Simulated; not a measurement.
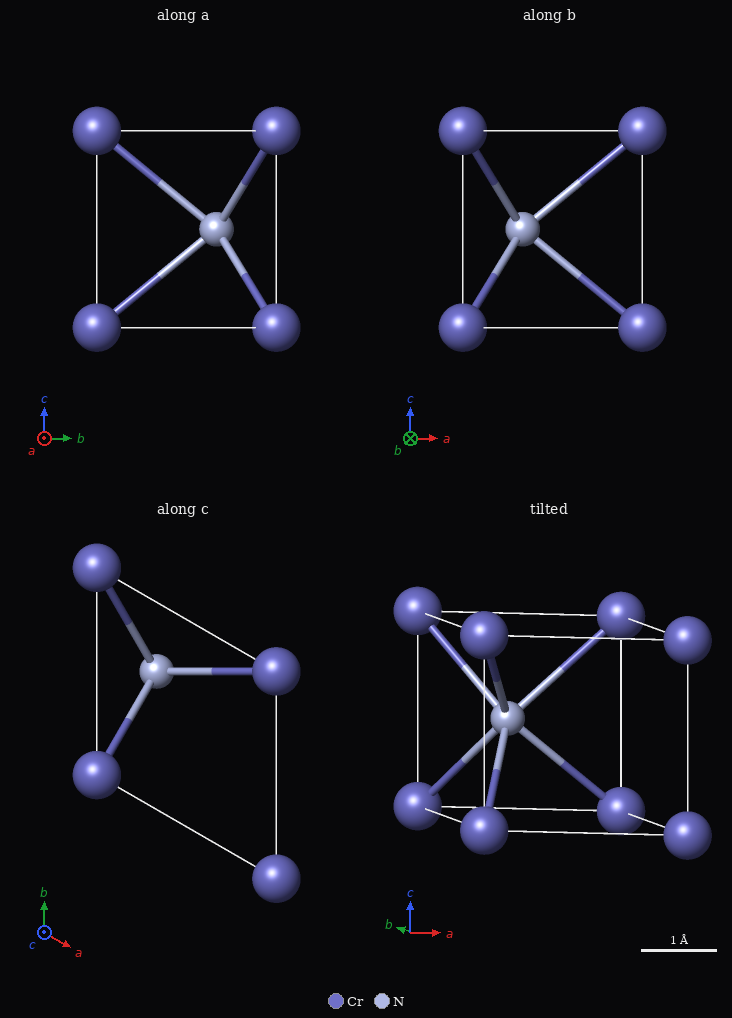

A ball-and-stick rendering, viewed along the a axis, along the b axis, along the c axis and slightly off an axis. Lines trace the edges of the conventional unit cell.

Lattice parameters: a = 2.776 Å, b = 2.776 Å, c = 2.634 Å, α = 90.00°, β = 90.00°, γ = 120.00°. Put a along x and b in the xy plane.

Question: Give the structure in the form of a POSCAR file.

Answer:
```
Cr N
1.0
     2.776    0.000    0.000
    -1.388    2.404    0.000
     0.000    0.000    2.634
Cr N
1 1
Direct
  0.0000 0.0000 0.0000
  0.3333 0.6667 0.5000
```

Provenance: a generated cell, made by putting these elements into a known structure type (the compound may or may not exist in this form); not relaxed. The program was used for an electronic-structure calculation on it.

At this level of theory the cell isn't at rest (stretched, at -35 GPa), so its distances can differ from those at equilibrium, the more so the softer the solid.

The run behind this (4 atoms in its input) took 89 s (wall time) on 2 threads (processor not recorded). The program was a development build.
